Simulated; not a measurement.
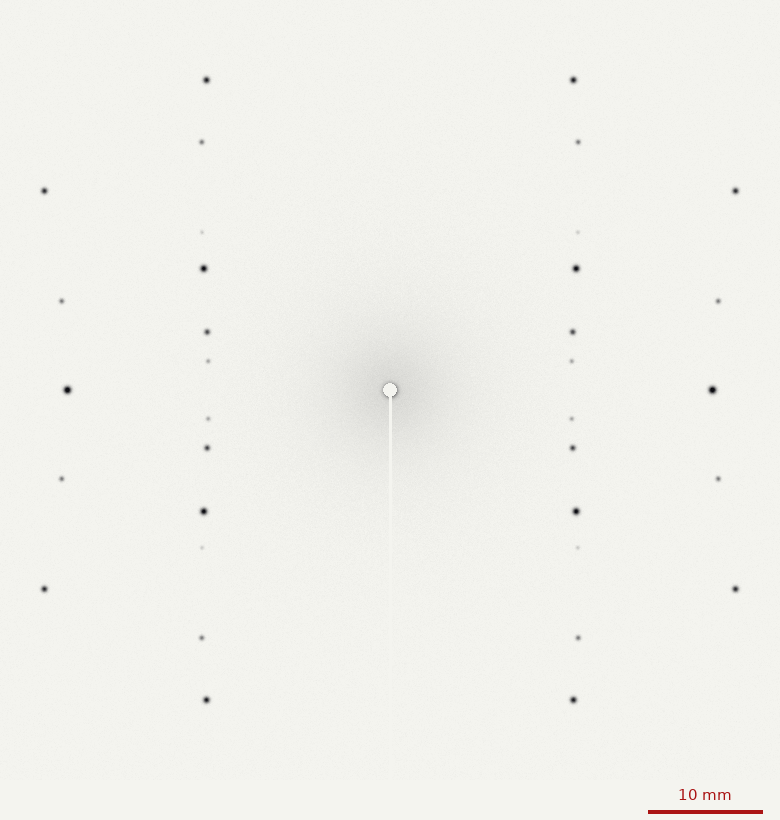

Simulated X-ray rotation photograph: Fe Kα radiation (λ = 1.9373 Å), cylindrical film of radius 30.0 mm unrolled, rotation axis vertical and normal to the beam, kinematic intensities without Lorentz or polarisation factors, the film spanning ±63° about the beam; spots down to d = 1.85 Å.

Measure the layer lines and find the identity period along the axis.

The first layer line lies 2.5 mm from the equator, so tan ν = 0.085, sin ν = 0.084 and the period is λ/sin ν = 22.97 Å. Further lines follow at 5.1, 7.8, 10.8, 14.0, 17.6, 21.9, 27.4 mm.

The crystal is RbNdS2, space group R-3m (No. 166), a = 4.230 Å, c = 22.971 Å (hexagonal axes). Structure: the end point of a relaxation with DFT PBE, scalar-relativistic, plane waves, PAW.

About which axis was it rotated?

About [001], whose length in the conventional cell is 22.971 Å. The period alone comes close to that of [101] as well.

The PBE cell relaxation behind this (4 atoms in its input) needed 5.4 min on 2 threads (processor not recorded). Command: `dft run input.yaml --threads 2 --pin off --max-ram 2662MiB --backend cpu --events-out ev --progress --plain --runs-dir out`. The program was a development build.
